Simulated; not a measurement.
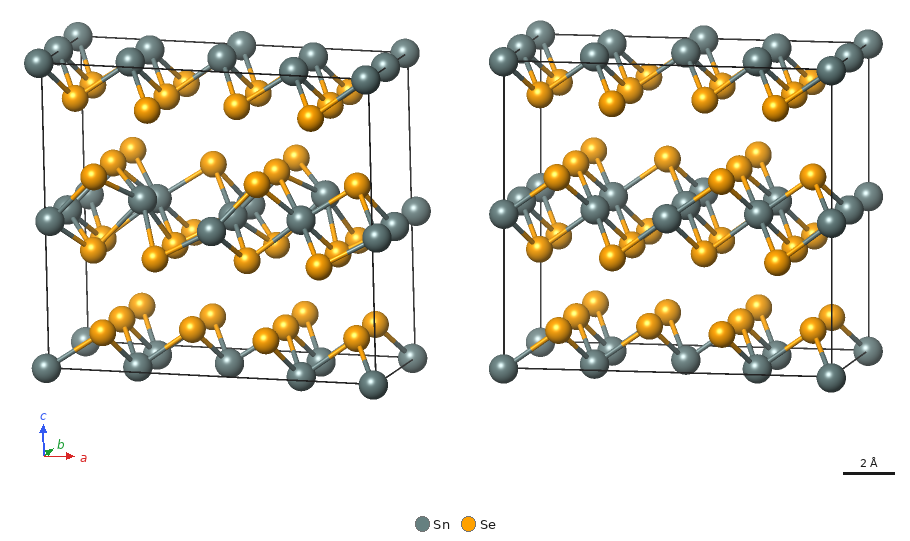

Two geometries of solid Sn$_{8}$Se$_{15}$ (a generated structure, set up in P1) (coarse preliminary run), drawn at one scale. One is the start of a relaxation, the other its converged end. Style: ball-and-stick. Shown: the larger cell on standard axes (2 times the calculation's cell) (origin shifted), slightly off an axis.

The calculation used DFT PBEsol, scalar-relativistic, plane waves, PAW. Settings: plane-wave cutoff 420 eV; k-point mesh 2 × 2 × 1; occupations gaussian; smearing width 0.1 eV; mesh shifted by (0.5, 0.5, 0); no spin polarisation; cell and atoms relaxed; force threshold 0.04 eV/Å; at most 50 steps.

> Which one is relaxed?

The left one is the relaxed one. Case: 1 of 16 Se atoms taken out at random. Over 15 accepted moves (18 points after the start) the energy falls by 20.3 meV per atom. The largest force component goes from 0.77 to 0.011 eV/Å. The pressure goes from −0.22 to 0.00 GPa. The line search rejected the trial steps at points 14, 16 of the run, counted from 0. At 1 point the geometry stayed and the basis and grid were re-selected for the new cell (energy shift of 0.1 meV per atom at most each time). A Sn atom moves most relative to the cell: 0.58 Å along [1 0 2]. Largest moves by element: Sn 0.58 Å, Se 0.45 Å. The drawn cell changes as follows: a 13.229 → 13.174 Å (−0.4 %), b 7.638 → 7.647 Å (+0.1 %), c 12.294 → 12.203 Å (−0.7 %), β 90.0° → 92.9°, γ 90.0° → 88.6°; the volume changes by −1.2 %. Some distances before and after: Se–Sn 2.746 → 2.974 Å, Se–Sn 2.735 → 2.925 Å, Se–Sn 2.695 → 2.868 Å, Se–Sn 2.741 → 2.598 Å. Bond angles that change, for instance: Se–Sn–Se 178.0° → 155.9°, Se–Sn–Se 178.5° → 157.5°, Se–Sn–Se 178.6° → 159.2°. The space group stays P1 (No. 1).

Limits of the set-up: without a dispersion correction the spacing of layers or molecules that only dispersion holds together is unreliable.

Cost: the PBEsol cell relaxation behind this (23 atoms in its input) took 5.6 min on 4 threads of Arm Neoverse V2, with a peak memory of 1.6 GiB. Command: `dft run input.yaml --threads 4 --pin off --max-ram 9216MiB --backend cpu --events-out ev --progress --plain --runs-dir out`. The host was shared, so the time is rough. The program was a development build.
